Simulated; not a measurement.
**Single-point calculation of GdSi (part 1 of 2)**

The run: single-point calculation of GdSi (Pm, 8 atoms in the cell). Method and program: DFT PBE+U, scalar-relativistic, plane waves, PAW, Ueff = 6 eV on Gd f, spin-polarised.

It belongs to a series of runs on one base structure; here: atom 1 (Gd) moved 0.02 A along z. Figures and captions count atoms from 1; the log counts them from 0 in places.

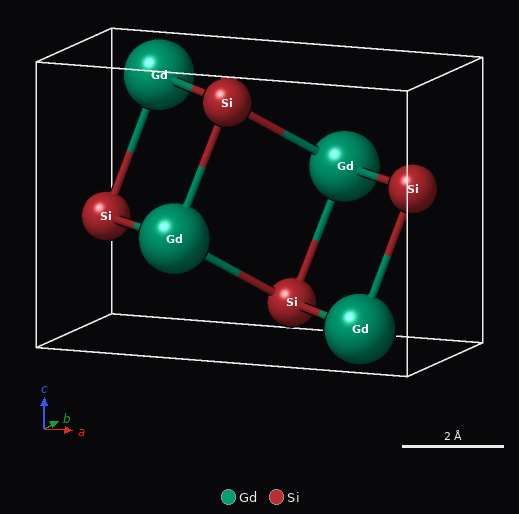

The structure (ball-and-stick view of the cell of the calculation, seen slightly off an axis).

Results in brief

| quantity | value |
| --- | --- |
| outcome | converged |
| space group (tolerance 0.01 Å) | Pm (6) |
| electrons treated | 88 |
| free energy | −39878.0709 eV |
| Fermi energy | 12.277 eV |
| gap on the k-point mesh | none (metallic) |
| net moment of the cell | 29.60 μB |
| integrated absolute moment | 29.95 μB |
| pressure | 0.02 GPa |
| largest force (length of the vector) | 0.132 eV/Å |
| hardware | 4 threads of Arm Neoverse V2, 24 GiB of memory available, shared host |
| wall time | 36 s (CPU time 2.3 min) |
| peak memory | 1.2 GiB |

Notes

DFT+U on an f shell has many self-consistent states, and spin–orbit coupling is left out here.

The input
```yaml
crystal:
  lattice:
    - [7.9930592339, 0.0, 0.0]
    - [0.0, 3.883555217, 0.0]
    - [0.0, 0.0, 5.7788157814]
  atoms:
    - { symbol: Gd, position: [0.8212026739, 0.25, 0.1185902866], spin: 7.87 }
    - { symbol: Gd, position: [0.3212026739, 0.25, 0.3848706301], spin: 7.87 }
    - { symbol: Gd, position: [0.1787973261, 0.75, 0.8848706301], spin: 7.87 }
    - { symbol: Gd, position: [0.6787973261, 0.75, 0.6151293699], spin: 7.87 }
    - { symbol: Si, position: [-0.0363198207, 0.25, 0.6244235379] }
    - { symbol: Si, position: [0.4636801793, 0.25, 0.8755764621] }
    - { symbol: Si, position: [1.0363198207, 0.75, 0.3755764621] }
    - { symbol: Si, position: [0.5363198207, 0.75, 0.1244235379] }
basis:
  ecutwfc: 420
  ecutrho_ratio: 4
kpoints:
  mp_grid: { grid: [4, 6, 4] }
hamiltonian:
  xc: pbe
  hubbard: { sites: [{ species: Gd, l: f, u_eff: 6.0 }] }
scf:
  occupations: { method: gaussian, width: 0.05 }
  lower_state_search: "off"
output:
  forces: true
  stress: true
  eigenvalues: true
  populations: true
  hubbard: { sites: [{ species: Gd, l: f }] }
  write_density: true
  write_potential: true
  elf: true
  volumetric_format: npy
magnetization:
  spin_polarized: true
checkpoint:
  read: start.run
  write: ck
  compress: false
  write_wavefunctions: false
  write_every: 100000
```

Run as:
```bash
dft run input.yaml --threads 4 --pin off --max-ram 8192MiB --backend cpu --events-out ev --progress --plain --runs-dir out
```

Log
```
Warning: checkpoint.read: the run can stay near the saved state's solution: 1 site(s) moved relative to the saved geometry (max |Δs| = 3.461e-3 fractional); the SCF starts from the saved state under `checkpoint.density_extrapolation: transplant`, in force with no word given. A run without `checkpoint.read` takes nothing of the state. A lower free energy from it at the same positions (and U, V and field ramp, if any), with starting moments typed, shows a solution that this start missed, and an equal or higher one rules none out (checkpoint.read, Limitations, in the input reference)
Gd: projections on atomic orbitals take those of the free atom [Kr 4d10] 4f7 5s2 5p6 5d1 6s2, of charge +0.00 (hamiltonian.pseudopotentials.projection_atoms); the dataset's partial waves leave at most 2.5e-4 of an orbital's norm unspanned inside its sphere
Si: projections on atomic orbitals take those of the free atom [Ne] 3s2 3p2, of charge +0.00 (hamiltonian.pseudopotentials.projection_atoms); the dataset's partial waves leave at most 6.1e-8 of an orbital's norm unspanned inside its sphere
Engine: dft, aarch64-unknown-linux-gnu
Pseudopotentials: kind: paw
Pseudopotential: Gd, paw, valence charge 18, recommended cutoff 420 eV (normal), Gd.paw
Pseudopotential: Si, paw, valence charge 4, recommended cutoff 420 eV (normal), Si.paw
Functional definition: PBE
  parameter kappa = 0.804
  parameter beta = 0.06672455060314922
  exchange = pbe_x(kappa = kappa, mu = beta*pi^2/3)
  correlation = pbe_c(beta = beta)
Crystal: 8 atoms, lattice volume = 179.383 Å³
Basis set: ecut = 420 eV, 3529 PW (Γ), exchange–correlation on 108×54×80 points (8 copies of the dense FFT grid, shifted against one another)
Bands: 72, of which v1, the nominal top of the filled ones, is band 44 counted from 1 (43 counted from 0)
Symmetry: 2 space group operations
Space group: Pm (ITA 6), of the structure as read, at distance tolerance 5.6e-5 Å
Magnetic group: BNS 6.18 (UNI 25), of the structure as read, at distance tolerance 5.6e-5 Å
k-points: 40 of 96 (time reversal used)
Non-local potential: Gd, projectors of the file, l = 0: 3, l = 1: 2, l = 2: 2, l = 3: 3
Non-local potential: Si, projectors of the file, l = 0: 2, l = 1: 2, l = 2: 2
PAW form: soft (Blöchl's): semilocal exchange-correlation on the pseudo side does not see the compensation charge
PAW one-centre angular grid: Gd, 590 points (default); XC on 64 Gauss nodes
PAW one-centre angular grid: Si, 110 points (default); XC on 64 Gauss nodes
Initial density: read from a saved state, or passed on in memory by an earlier SCF of this step, an earlier step, the calling program or the single point that the run made first, carried with its atoms to this geometry
Starting moments: Σ|m| = 31.48 μB on 4 of 8 sites; this step starts from the density that it was given
Initial wavefunctions: pseudopotential atomic-orbital guess
Functional: x = pbe(κ = 0.804, μ = 0.2195149727645171), c = pbe(β = 0.06672455060314922)
iter 1 solved again at ethr=3.06e-6 eV; its pass at ethr=3.10e-3 eV (dr2=2.69e-3 eV) is discarded
SCF iter   1: F=—  HF=-39878.049119 eV  |F-HF|=—  |Δ(HF+E_count)|=         —  Δρ=6.82e-3 (↑5.45e-3 ↓6.82e-3)  dr2=2.65e-3  dr2_m=6.17e-2  M=29.595 μB ∫|m|=29.954 μB  β_m=0.30  ethr=3.06e-6  ⟨swp⟩=3.0  Hψ=36722  notcnv=0
preconditioner: auto → Kerker (q_TF=auto, 2.423 Å⁻¹)  [metal: Δε(μ)=0.010 eV  Ē_g=13.561 eV  σ=0.050 eV  W_gap=0.11  n_scr=44 (ndim 8)  ℏωp=24.8 eV  f_vac=0.000  D(μ)=4.88/eV (n_scr^D=34)]
spin=Collinear: Kerker preconditioning applied to the charge; magnetization (m = ρ↑ − ρ↓) channel mixes plain (no charge-response kernel on spin).
SCF iter   2: F=—  HF=-39878.059191 eV  |F-HF|=—  |Δ(HF+E_count)|=   1.01e-2  Δρ=4.92e-3 (↑3.99e-3 ↓4.92e-3)  dr2=1.42e-3  dr2_m=3.26e-2  M=29.595 μB ∫|m|=29.955 μB  β_m=0.65  ethr=3.01e-6  ⟨swp⟩=2.0  Hψ=7092  notcnv=0
SCF iter   3: F=—  HF=-39878.070950 eV  |F-HF|=—  |Δ(HF+E_count)|=   1.18e-2  Δρ=1.16e-4 (↑1.16e-4 ↓6.30e-5)  dr2=6.90e-5  dr2_m=6.39e-6  M=29.595 μB ∫|m|=29.955 μB  β_m=0.82  ethr=1.61e-6  ⟨swp⟩=2.1  Hψ=11255  notcnv=0
SCF iter   4: F=—  HF=-39878.070932 eV  |F-HF|=—  |Δ(HF+E_count)|=   1.76e-5  Δρ=2.46e-5 (↑2.46e-5 ↓2.08e-5)  dr2=7.99e-6  dr2_m=1.97e-7  M=29.595 μB ∫|m|=29.955 μB  β_m=0.91  ethr=7.84e-8  ⟨swp⟩=2.9  Hψ=9171  notcnv=0
SCF iter   5: F=—  HF=-39878.070931 eV  |F-HF|=—  |Δ(HF+E_count)|=   1.13e-6  Δρ=1.69e-5 (↑1.69e-5 ↓7.43e-6)  dr2=1.45e-6  dr2_m=7.43e-8  M=29.595 μB ∫|m|=29.955 μB  β_m=0.74  ethr=9.08e-9  ⟨swp⟩=2.0  Hψ=9066  notcnv=0
SCF iter   6: F=—  HF=-39878.070930 eV  |F-HF|=—  |Δ(HF+E_count)|=   8.51e-7  Δρ=5.40e-6 (↑5.40e-6 ↓4.99e-6)  dr2=4.54e-7  dr2_m=7.89e-9  M=29.595 μB ∫|m|=29.955 μB  β_m=0.87  ethr=1.65e-9  ⟨swp⟩=2.0  Hψ=9181  notcnv=0
SCF iter   7: F=-39878.070930 eV  HF=-39878.070930 eV  |F-HF|=1.40e-8  |Δ(HF+E_count)|=   5.00e-8  Δρ=1.53e-6 (↑1.19e-6 ↓1.53e-6)  dr2=2.80e-8  dr2_m=8.82e-10  M=29.595 μB ∫|m|=29.955 μB  ethr=1.14e-10  ⟨swp⟩=9.2  Hψ=37663  notcnv=0
SCF 1 converged in 7 iterations: F = -39878.070930 eV  dr2 = 2.80e-8
  greatest PAW one-centre occupation: 0.998 electrons in one spin orbital (limit 2), on the Gd atom at site 3 (counted from 0), in its partial waves of l = 0
SCF converged after 7 iterations
Magnetization: 29.5951 μB (58.7975 up, 29.2025 down)
Absolute magnetization: 29.9550 μB (∫|ρ↑−ρ↓|, with the PAW one-centre terms)
Spin contamination: 0.0602 ħ² per cell (⟨S²⟩ above its minimum at these occupations)
Per-site moments (μB) at R_I (Å): [(7.151280349442265, 1.2328463841793447), (7.152527353735374, 1.2346438150871097), (7.151925588692365, 1.2346438150871097), (7.152922585093583, 1.2346438150871102), (-0.03621449666958988, 1.0250915305792456), (-0.036190831175722166, 1.0250915305792458), (-0.036293756047342446, 1.0250915305792456), (-0.03603836513815195, 1.0250915305792458)]
Free energy (F): -39878.070930 eV
Harris-Foulkes:  -39878.070930 eV  (|F-HF|=1.40e-8)
Internal energy: -39878.064817 eV  (E = F + TS)
E sigma→0 (E₀):  -39878.067874 eV
Entropy (-TS):   -0.006113 eV (-0.764 meV/atom)
Fermi energy:    12.276875 eV
--- Per-component energies (eV) ---
  E_band       = -103.456072
  E_kinetic    = 1788.291808
  E_local      = -8822.833677  (includes V_loc(G=0)·N_el)
  E_nonlocal   = 1237.251361
  E_hartree    = 3699.673734
  E_xc         = -1163.558200
  E_vxc        = -1211.459182  (∫ρ·V_xc dr)
  E_hubbard    = 0.242888  (on-site DFT+U / exact-exchange correction)
  E_vhub       = -83.636953  (the Hubbard potential's part of the band-sum identity)
  E_paw        = -27837.490251  (= ΣΔE_a)
  E_vpaw       = -410.415058  (= ΣTr[D̂ρ^β])
  E_aug_tail   = 0.000026  (compensation charges beyond the density's cutoff)
  E_ewald      = -8779.642505
  E_smearing   = -0.006113  (= −TS)
  E_closure    = -0.000000  (closes the sum)
  Σ components = -39878.070930   (vs F -39878.070930, Δ=0.00e0)
--- Forces (eV/Å), atoms counted from 1 ---
  atom   1  Gd    -0.01371226    -0.00000000    -0.13138949
  atom   2  Gd    -0.00114307     0.00000000     0.00883090
  atom   3  Gd    -0.00926818     0.00000000     0.00691074
  atom   4  Gd     0.00021937    -0.00000000     0.03341562
  atom   5  Si     0.00174646     0.00000000     0.04696579
  atom   6  Si     0.00463624     0.00000000     0.00631197
  atom   7  Si     0.02057515    -0.00000000     0.02537583
  atom   8  Si    -0.00306095    -0.00000000     0.00350789
  max |Σ_I F_I| component: 7.08e-5 eV/Å
--- Stress (GPa, compression-positive) ---
       -0.004872       0.000000       0.036402
        0.000000       0.049808      -0.000000
        0.036402      -0.000000       0.000141
  P = ⅓ Tr σ = 0.0150 GPa (0.150 kbar)
--- Band table (eV; the first three rows and the last of 80) ---
  k-point 0 ↑: bands = ["-32.8689", "-32.8523", "-32.8324", "-32.8200", "-10.4764", "-10.4682", "-10.4109", "-10.3292", "-10.2450", "-10.2233", "-10.1611", "-10.1574", "-10.0803", "-10.0748", "-10.0576", "-10.0292", "1.8649", "2.8069", "4.3496", "4.3776", "4.3793", "4.3920", "4.3973", "4.4048", "4.4069", "4.4113", "4.4118", "4.4122", "4.4156", "4.4170", "4.4175", "4.4204", "4.4278", "4.4299", "4.4336", "4.4366", "4.4385", "4.4421", "4.4434", "4.4443", "4.4536", "4.4564", "4.4615", "4.4678", "4.4803", "4.4865", "6.4604", "6.9205", "7.7795", "9.0585", "9.4361", "9.7285", "10.1871", "10.7119", "10.7393", "10.8224", "12.4313", "12.6978", "13.0245", "13.1385", "13.1821", "13.4511", "13.5511", "13.6138", "14.0668", "14.3263", "14.4567", "14.8035", "15.2547", "15.4723", "15.9095", "16.4666"]
  k-point 1 ↑: bands = ["-32.8636", "-32.8477", "-32.8375", "-32.8247", "-10.5024", "-10.4157", "-10.3842", "-10.3327", "-10.2407", "-10.2026", "-10.1527", "-10.1390", "-10.1315", "-10.1013", "-10.0743", "-10.0482", "2.0728", "2.7524", "4.3349", "4.3822", "4.3831", "4.3897", "4.3927", "4.3932", "4.3950", "4.3980", "4.4083", "4.4091", "4.4115", "4.4120", "4.4199", "4.4219", "4.4244", "4.4318", "4.4372", "4.4416", "4.4422", "4.4479", "4.4503", "4.4525", "4.4576", "4.4585", "4.4586", "4.4676", "4.4808", "4.4845", "6.4436", "6.7866", "7.6728", "9.0925", "9.7515", "9.8531", "10.4209", "10.4613", "10.4911", "11.1303", "11.9058", "12.7578", "13.0391", "13.1956", "13.2192", "13.2427", "13.2731", "13.8045", "13.8421", "14.4614", "14.6363", "15.0390", "15.0428", "15.1210", "15.7624", "15.8128"]
```
